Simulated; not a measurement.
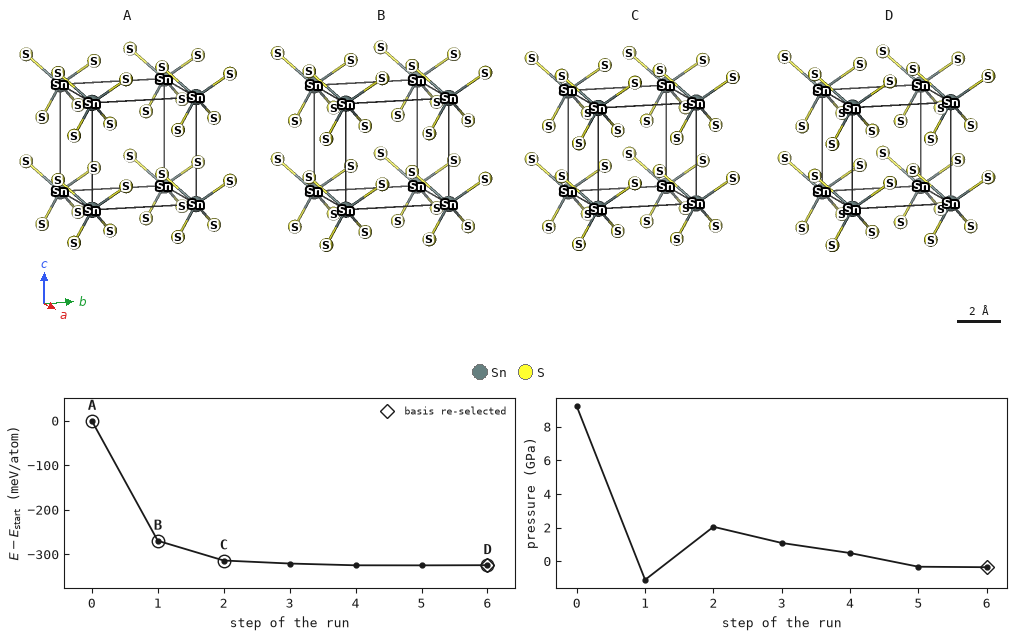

Frames of a relaxation of solid SnS$_{4}$ (a generated structure, set up in P-43m) (coarse preliminary run), marked on the history of the run. A ball-and-stick model of the cell of the calculation, seen slightly off an axis.

These are results of an electronic-structure code, DFT PBE, scalar-relativistic, plane waves, PAW, not measurements. Set-up: plane-wave cutoff 420 eV; k-point mesh 4 × 4 × 4; occupations gaussian; smearing width 0.1 eV; no spin polarisation; cell and atoms relaxed; force threshold 0.04 eV/Å; at most 70 steps.

Q: What happens along the run?

A: The largest moves relative to the cell, 0.36 Å, are those of S atoms. Sn stays in place. The drawn cell changes as follows: a = b = c 5.114 → 4.839 Å (−5.4 %); the volume changes by −15.3 %. Near-neighbour distances that change, for instance: S–S 3.616 → 2.831 Å, S–Sn 2.214 → 2.457 Å. The space group stays P-43m (No. 215). Over 5 accepted moves (6 points after the start) the energy falls by 324 meV per atom. Largest force component: 2.1 eV/Å at the start, 0.0022 eV/Å at the end. The pressure goes from 9.22 to −0.35 GPa. At 1 point the geometry stayed and the basis and grid were re-selected for the new cell (energy shift of 0.4 meV per atom at most each time). Cost: 19 s on 1 thread of Arm Neoverse V2 (shared host), peak memory 0.33 GiB. Energy changes below include the shifts from bases selected anew. From step 0 to 1: S atoms move most (0.19 Å), volume −2.7 %, energy −269 meV per atom. From step 1 to 2: S atoms move most (0.12 Å), volume −14.1 %, energy −44.3 meV per atom. From step 2 to 6: S atoms move most (0.05 Å), volume +1.4 %, energy −10.5 meV per atom.
